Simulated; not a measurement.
# What a change does: single-point calculation on HfSi2

System: HfSi2 (Cmcm, 6 atoms in the cell).
Method of run A: DFT, r2SCAN, plane waves, PAW, no spin polarisation.

The structure was built on a prototype by a generator; it need not be a known phase. Text and figures count atoms from 1; the logs count them from 0 in places.

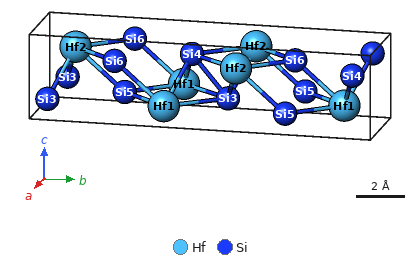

**Figure 1.** The structure (ball-and-stick view of the cell 2 times as large as that of the calculation, set on its symmetry axes, seen slightly off an axis; atoms are numbered from 1 in the order of the input).

### The input, run A
```yaml
crystal:
  lattice:
    - [1.8239590714, -7.3167717515, 0.0]
    - [1.8239590714, 7.3167717515, 0.0]
    - [0.0, 0.0, 3.6491198103]
  atoms:
    - { symbol: Hf, position: [0.6058701008, 0.3941298992, 0.25] }
    - { symbol: Hf, position: [0.3941298992, 0.6058701008, 0.75] }
    - { symbol: Si, position: [0.9472158606, 0.0527841394, 0.25] }
    - { symbol: Si, position: [0.0527841394, 0.9472158606, 0.75] }
    - { symbol: Si, position: [0.2499565839, 0.7500434161, 0.25] }
    - { symbol: Si, position: [0.7500434161, 0.2499565839, 0.75] }
basis:
  ecutwfc: 500
  ecutrho_ratio: 4
kpoints:
  mp_grid: { grid: [8, 8, 8], shift: [0.5, 0.5, 0.5] }
hamiltonian:
  xc: r2scan
scf:
  occupations: { method: gaussian, width: 0.05 }
output:
  forces: true
  stress: true
  write_density: true
  write_potential: true
  elf: true
  volumetric_format: npy
```

Command:
```bash
dft run input.yaml --threads 8 --pin off --max-ram 15360MiB --backend cpu --events-out ev --progress --plain --runs-dir out
```

Hardware: 8 threads of Intel Xeon @ 2.50GHz (Skylake/Cascade Lake), 189 GiB of memory available, shared host.

### Output, shortened to warnings, some set-up lines, iterations and results (run A)
```
Basis set: ecut = 500 eV, 2481 PW (Γ), FFT grids on a1+a2, a2, a3, exchange–correlation on 108×240×108 points (64 copies of the dense FFT grid, shifted against one another)
Symmetry: 8 space group operations
k-points: 80 of 512
Initial density: superposition of atomic densities (neutral atoms: chi_scale 0, normalization atom), corrected by the library's trained network
[...]
SCF iter   1: F=—  HF=-34025.698386 eV  |F-HF|=—  |Δ(HF+E_count)|=         —  Δρ=7.62e-3  dr2=1.07e-1  dr2_τ=7.24e-2  ethr=1.77e-3  ⟨swp⟩=6.6  Hψ=13122  notcnv=0  defer=6
SCF iter   2: F=—  HF=-34025.772703 eV  |F-HF|=—  |Δ(HF+E_count)|=   7.43e-2  Δρ=3.33e-3  dr2=1.27e-2  dr2_τ=2.91e-3  ethr=1.58e-4  ⟨swp⟩=2.9  Hψ=7245  notcnv=0  defer=162
SCF iter   3: F=—  HF=-34025.770306 eV  |F-HF|=—  |Δ(HF+E_count)|=   2.40e-3  Δρ=2.54e-3  dr2=8.19e-3  dr2_τ=7.28e-5  ethr=1.87e-5  ⟨swp⟩=2.0  Hψ=4252  notcnv=0  defer=162
SCF iter   4: F=—  HF=-34025.770929 eV  |F-HF|=—  |Δ(HF+E_count)|=   6.23e-4  Δρ=8.85e-4  dr2=1.15e-3  dr2_τ=4.63e-5  ethr=1.20e-5  ⟨swp⟩=2.0  Hψ=3593  notcnv=0  defer=162
SCF iter   5: F=—  HF=-34025.770940 eV  |F-HF|=—  |Δ(HF+E_count)|=   1.12e-5  Δρ=1.43e-4  dr2=5.34e-5  dr2_τ=2.42e-6  ethr=1.69e-6  ⟨swp⟩=2.0  Hψ=3758  notcnv=0  defer=162
SCF iter   6: F=—  HF=-34025.770942 eV  |F-HF|=—  |Δ(HF+E_count)|=   1.72e-6  Δρ=3.71e-5  dr2=4.11e-6  dr2_τ=8.33e-8  ethr=7.85e-8  ⟨swp⟩=3.0  Hψ=5448  notcnv=0  defer=162
SCF iter   7: F=—  HF=-34025.770942 eV  |F-HF|=—  |Δ(HF+E_count)|=   4.67e-7  Δρ=1.21e-5  dr2=3.06e-7  dr2_τ=3.68e-9  ethr=6.04e-9  ⟨swp⟩=2.0  Hψ=5843  notcnv=0  defer=162
SCF iter   8: F=-34025.770942 eV  HF=-34025.770942 eV  |F-HF|=8.95e-9  |Δ(HF+E_count)|=   4.82e-9  Δρ=3.36e-6  dr2=1.67e-8  dr2_τ=2.09e-9  ethr=1.47e-10  ⟨swp⟩=13.5  Hψ=24986 …
SCF 1 converged in 8 iterations: F = -34025.770942 eV  dr2 = 1.67e-8
SCF converged after 8 iterations
Free energy (F): -34025.770942 eV
Harris-Foulkes:  -34025.770942 eV  (|F-HF|=8.95e-9)
Internal energy: -34025.769191 eV  (E = F + TS)
E sigma→0 (E₀):  -34025.770066 eV
Entropy (-TS):   -0.001750 eV (-0.292 meV/atom)
Fermi energy:    15.699839 eV
--- Per-component energies (eV) ---
  E_band       = -45.377489
  E_kinetic    = 1019.180338
  E_local      = -13084.127172  (includes V_loc(G=0)·N_el)
  E_nonlocal   = -2399.174642
  E_hartree    = 6169.838938
  E_xc         = -777.661362
  E_vxc        = -793.651021  (∫ρ·V_xc dr)
  E_paw        = -15980.880339  (= ΣΔE_a)
  E_vpaw       = 2835.467357  (= ΣTr[D̂ρ^β])
  E_aug_tail   = 0.000015  (compensation charges beyond the density's cutoff)
  E_vtau       = 37.254546  (kinetic-family band-sum trace: ∫τ·v_τ [+ j·A + Jᵃ·Aᵃ] dr)
  E_ewald      = -8973.282279
  E_core_change = 0.337312  (= ΣΔE_core)
  E_smearing   = -0.001750  (= −TS)
  E_closure    = 0.000000  (closes the sum)
  Σ components = -34025.770942   (vs F -34025.770942, Δ=0.00e0)
--- Forces (eV/Å), atoms counted from 1 ---
  atom   1  Hf     0.00000000    -0.02180463     0.00000000
  atom   2  Hf     0.00000000     0.02180463     0.00000000
  atom   3  Si     0.00000000     0.03349714     0.00000000
  atom   4  Si     0.00000000    -0.03349714     0.00000000
  atom   5  Si     0.00000000     0.00716870     0.00000000
  atom   6  Si     0.00000000    -0.00716870     0.00000000
  max |Σ_I F_I| component: 0.00e0 eV/Å
--- Stress (GPa, compression-positive) ---
        0.343098       0.000000       0.000000
        0.000000      -0.658772       0.000000
        0.000000       0.000000      -0.733939
  P = ⅓ Tr σ = -0.3499 GPa (-3.499 kbar)
```

The input of run B differs as follows (lines with − go, lines with + come):
```diff
-    - [1.8239590714, -7.3167717515, 0.0]
-    - [1.8239590714, 7.3167717515, 0.0]
-    - [0.0, 0.0, 3.6491198103]
+    - [1.8440760925, -7.2774262955, 0.0]
+    - [1.8440760925, 7.2774262955, 0.0]
+    - [0.0, 0.0, 3.6288253403]
-    - { symbol: Hf, position: [0.6058701008, 0.3941298992, 0.25] }
-    - { symbol: Hf, position: [0.3941298992, 0.6058701008, 0.75] }
-    - { symbol: Si, position: [0.9472158606, 0.0527841394, 0.25] }
-    - { symbol: Si, position: [0.0527841394, 0.9472158606, 0.75] }
-    - { symbol: Si, position: [0.2499565839, 0.7500434161, 0.25] }
-    - { symbol: Si, position: [0.7500434161, 0.2499565839, 0.75] }
+    - { symbol: Hf, position: [0.604, 0.396, 0.25] }
+    - { symbol: Hf, position: [0.396, 0.604, 0.75] }
+    - { symbol: Si, position: [0.939, 0.061, 0.25] }
+    - { symbol: Si, position: [0.061, 0.939, 0.75] }
+    - { symbol: Si, position: [0.25, 0.75, 0.25] }
+    - { symbol: Si, position: [0.75, 0.25, 0.75] }
-  mp_grid: { grid: [8, 8, 8], shift: [0.5, 0.5, 0.5] }
+  mp_grid: { grid: [8, 8, 8] }
-  write_density: true
-  write_potential: true
-  elf: true
-  volumetric_format: npy
+  eigenvalues: true
```

Predict how the results change.

With the same functional and potentials, run B lies 24.3 meV per atom higher (other lines of the input change too). The pressure goes from −0.35 to −1.05 GPa. The largest force goes from 0.033 to 1.004 eV/Å. The number of SCF iterations is the same. The irreducible k-points go from 80 to 105. The plane waves at Γ go from 2481 to 2465.

### Output, shortened to warnings, some set-up lines, iterations and results (run B)
```
Basis set: ecut = 500 eV, 2465 PW (Γ), FFT grids on a1+a2, a2, a3, exchange–correlation on 108×240×108 points (64 copies of the dense FFT grid, shifted against one another)
Symmetry: 8 space group operations
k-points: 105 of 512
Initial density: superposition of atomic densities (neutral atoms: chi_scale 0, normalization atom), corrected by the library's trained network
[...]
SCF iter   1: F=—  HF=-34025.558376 eV  |F-HF|=—  |Δ(HF+E_count)|=         —  Δρ=7.78e-3  dr2=1.30e-1  dr2_τ=6.90e-2  ethr=1.77e-3  ⟨swp⟩=6.7  Hψ=17140  notcnv=0  defer=5
SCF iter   2: F=—  HF=-34025.627584 eV  |F-HF|=—  |Δ(HF+E_count)|=   6.92e-2  Δρ=3.39e-3  dr2=1.89e-2  dr2_τ=2.99e-3  ethr=1.91e-4  ⟨swp⟩=2.9  Hψ=9559  notcnv=0  defer=198
SCF iter   3: F=—  HF=-34025.624863 eV  |F-HF|=—  |Δ(HF+E_count)|=   2.72e-3  Δρ=2.56e-3  dr2=1.19e-2  dr2_τ=7.13e-5  ethr=2.78e-5  ⟨swp⟩=2.0  Hψ=5584  notcnv=0  defer=198
SCF iter   4: F=—  HF=-34025.625142 eV  |F-HF|=—  |Δ(HF+E_count)|=   2.79e-4  Δρ=1.06e-3  dr2=2.56e-3  dr2_τ=5.73e-5  ethr=1.75e-5  ⟨swp⟩=2.0  Hψ=4414  notcnv=0  defer=198
SCF iter   5: F=—  HF=-34025.625016 eV  |F-HF|=—  |Δ(HF+E_count)|=   1.26e-4  Δρ=1.94e-4  dr2=1.67e-4  dr2_τ=3.42e-6  ethr=3.76e-6  ⟨swp⟩=2.0  Hψ=4825  notcnv=0  defer=198
SCF iter   6: F=—  HF=-34025.625002 eV  |F-HF|=—  |Δ(HF+E_count)|=   1.40e-5  Δρ=5.12e-5  dr2=1.08e-5  dr2_τ=1.35e-7  ethr=2.45e-7  ⟨swp⟩=2.0  Hψ=4938  notcnv=0  defer=198
SCF iter   7: F=—  HF=-34025.624999 eV  |F-HF|=—  |Δ(HF+E_count)|=   2.98e-6  Δρ=1.37e-5  dr2=3.81e-7  dr2_τ=1.16e-8  ethr=1.59e-8  ⟨swp⟩=2.0  Hψ=6811  notcnv=0  defer=198
SCF iter   8: F=-34025.624999 eV  HF=-34025.624999 eV  |F-HF|=3.69e-9  |Δ(HF+E_count)|=   1.07e-8  Δρ=3.31e-6  dr2=1.30e-8  dr2_τ=2.02e-9  ethr=1.47e-10  ⟨swp⟩=9.8  Hψ=19257  …
SCF 1 converged in 8 iterations: F = -34025.624999 eV  dr2 = 1.30e-8
SCF converged after 8 iterations
Free energy (F): -34025.624999 eV
Harris-Foulkes:  -34025.624999 eV  (|F-HF|=3.69e-9)
Internal energy: -34025.622829 eV  (E = F + TS)
E sigma→0 (E₀):  -34025.623914 eV
Entropy (-TS):   -0.002170 eV (-0.362 meV/atom)
Fermi energy:    15.718418 eV
--- Per-component energies (eV) ---
  E_band       = -41.667390
  E_kinetic    = 1018.429694
  E_local      = -13125.432682  (includes V_loc(G=0)·N_el)
  E_nonlocal   = -2399.360702
  E_hartree    = 6192.822639
  E_xc         = -777.420821
  E_vxc        = -793.465384  (∫ρ·V_xc dr)
  E_paw        = -15980.849582  (= ΣΔE_a)
  E_vpaw       = 2835.188715  (= ΣTr[D̂ρ^β])
  E_aug_tail   = 0.000016  (compensation charges beyond the density's cutoff)
  E_vtau       = 37.328058  (kinetic-family band-sum trace: ∫τ·v_τ [+ j·A + Jᵃ·Aᵃ] dr)
  E_ewald      = -8954.148702
  E_core_change = 0.337312  (= ΣΔE_core)
  E_smearing   = -0.002170  (= −TS)
  E_closure    = 0.000000  (closes the sum)
  Σ components = -34025.624999   (vs F -34025.624999, Δ=0.00e0)
--- Forces (eV/Å), atoms counted from 1 ---
  atom   1  Hf     0.00000000    -0.25160508    -0.00000000
  atom   2  Hf     0.00000000     0.25160508     0.00000000
  atom   3  Si     0.00000000    -1.00426884    -0.00000000
  atom   4  Si     0.00000000     1.00426884     0.00000000
  atom   5  Si     0.00000000     0.03893802     0.00000000
  atom   6  Si     0.00000000    -0.03893802    -0.00000000
  max |Σ_I F_I| component: 0.00e0 eV/Å
--- Stress (GPa, compression-positive) ---
       -0.482144       0.000000       0.000000
        0.000000      -3.400493      -0.000000
        0.000000      -0.000000       0.726067
  P = ⅓ Tr σ = -1.0522 GPa (-10.522 kbar)
```

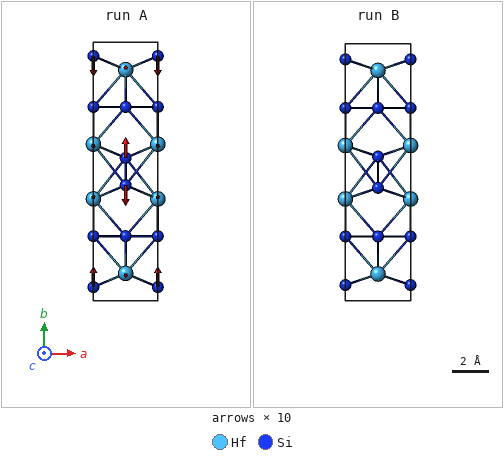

**Figure 2.** The two input geometries at one scale (ball-and-stick view of the cell 2 times as large as that of the calculation, set on its symmetry axes, along the c axis). The red arrows on the first give the shifts of the atoms relative to the cell, with their mean removed, magnified 10 times. The largest moves relative to the cell, 0.12 Å, are those of Si atoms. Largest moves by element: Si 0.12 Å, Hf 0.03 Å. (The mean shift of all atoms is removed.) The drawn cell changes at constant volume: a 3.648 → 3.688 Å (+1.1 %), b 14.634 → 14.555 Å (−0.5 %), c 3.649 → 3.629 Å (−0.6 %). Among the contacts that change: Si–Si 2.391 → 2.539 Å, Hf–Si 2.952 → 3.028 Å, Hf–Si 2.694 → 2.662 Å, Hf–Si 2.788 → 2.814 Å.

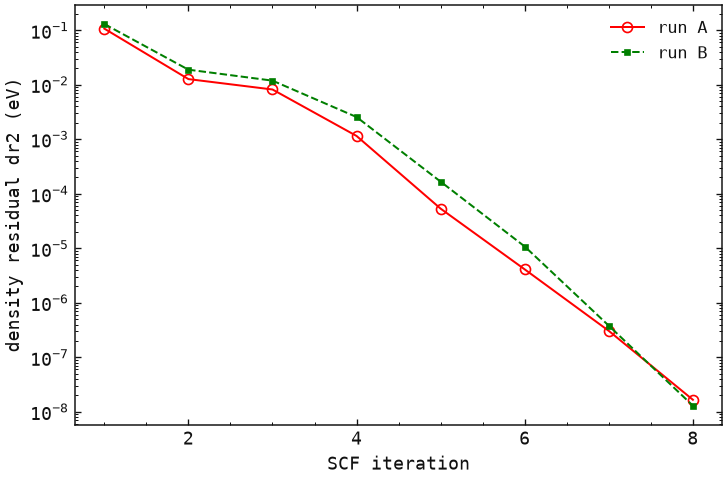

**Figure 3.** Convergence of the two runs: density residual dr2 against the SCF iteration. Run A takes 8 iterations in all, and run B takes 8.

### The two runs side by side

| quantity | run A | run B |
| --- | --- | --- |
| outcome | converged | converged |
| free energy per atom (eV) | −5670.9618 | −5670.9375 |
| pressure (GPa) | −0.35 | −1.05 |
| largest force (eV/Å) | 0.033 | 1.004 |
| SCF iterations | 8 | 8 |
| irreducible k-points | 80 | 105 |
| plane waves at Γ | 2481 | 2465 |
| gap on the mesh (eV) | – | 0.00 |
| wall time (shared host) | 17 s | 15 s |

For both runs: Spin–orbit coupling is left out, which matters for Hf.
